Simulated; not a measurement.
# Hf₃AlN: what the fields show

```yaml
crystal:
  lattice:
    - [5.32695, 0.00000, 0.00000]
    - [-2.66348, 4.61328, 0.00000]
    - [0.00000, 0.00000, 15.01898]
  atoms:
    - { symbol: Hf, position: [0.50000, 0.00000, 0.00000] }
    - { symbol: Hf, position: [0.16667, 0.33333, 0.33333] }
    - { symbol: Hf, position: [0.83333, 0.66667, 0.66667] }
    - { symbol: Hf, position: [0.00000, 0.50000, 0.00000] }
    - { symbol: Hf, position: [0.66667, 0.83333, 0.33333] }
    - { symbol: Hf, position: [0.33333, 0.16667, 0.66667] }
    - { symbol: Hf, position: [0.50000, 0.50000, 0.00000] }
    - { symbol: Hf, position: [0.16667, 0.83333, 0.33333] }
    - { symbol: Hf, position: [0.83333, 0.16667, 0.66667] }
    - { symbol: Al, position: [0.33333, 0.66667, 0.16667] }
    - { symbol: Al, position: [0.00000, 0.00000, 0.50000] }
    - { symbol: Al, position: [0.66667, 0.33333, 0.83333] }
    - { symbol: N, position: [0.00000, 0.00000, 0.00000] }
    - { symbol: N, position: [0.66667, 0.33333, 0.33333] }
    - { symbol: N, position: [0.33333, 0.66667, 0.66667] }
```

Space group R-3m; a structure generated by program, which may or may not match a known phase.

Theory: DFT PBE, scalar-relativistic, plane waves, PAW.

In a PAW calculation such maps are meaningful between the atoms, not at the nuclei.

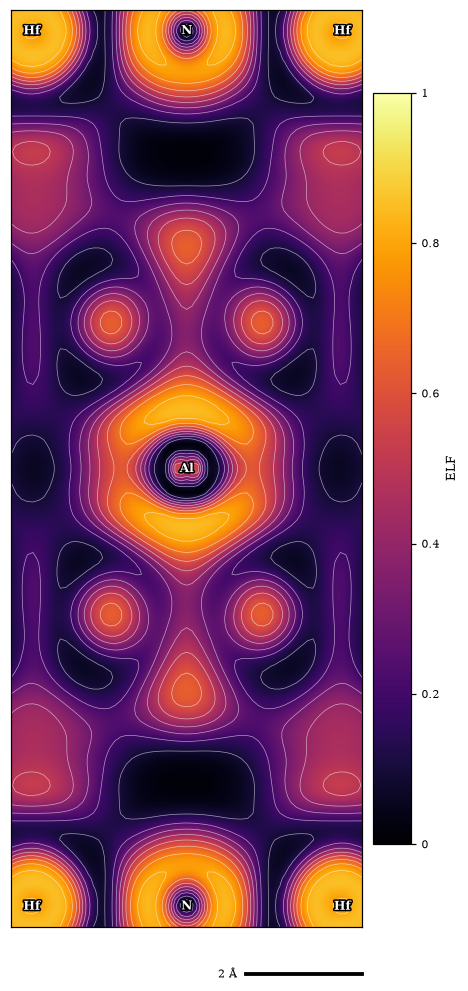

Figure 1. Electron localisation function on the (100) plane of the conventional cell.

**What does the map show?**

- Atoms in the plane: Hf, Al and N.
- Atoms just off the plane (Hf, 0.8 Å away) can leave unmarked features too.
- Hf–N (2.66 Å): the ELF is about 0.15 at the midpoint (no localised pair shows between them).
- The features right at Hf lie inside the PAW spheres, where the map follows smoothed inner orbitals and isn't to be read closely.

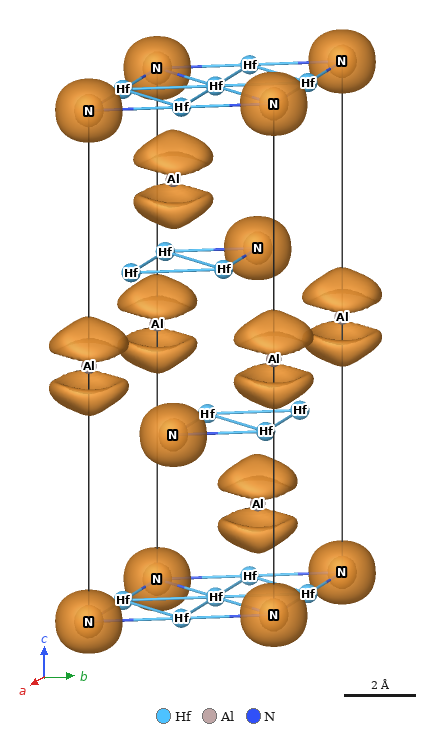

Figure 2. Isosurface of the ELF at 0.7 (orange), seen slightly off an axis. Only the valence region is drawn (cores and ρ < 0.01 e/Å³ removed). Sticks mark near contacts.

**What do the ELF domains correspond to?**

The ELF exceeds this value in three regions wrapped around N (the valence shell of each) and six pockets between the atoms, centred on no nucleus (multi-centre or interstitial), counted in one cell of 15 atoms. Regions shared between cells count once. Along the contacts the grid gives the following. Hf–Hf (2.66 Å): the ELF is about 0.30 at the midpoint; no shared electron pair shows on this line.

**Does the calculation make it a metal, or give it a gap?**

It has no gap at the Fermi level in this calculation.

Time and hardware: the PBE cell relaxation behind this (5 atoms in its input) took 7 min of wall time on one thread of Arm Neoverse V2, with a peak memory of 1 GiB. The command was `dft run input.yaml --threads 1 --pin off --max-ram 2560MiB --backend cpu --events-out ev --progress --plain --runs-dir out`. The host was shared, so the time is rough. The program was a development build.
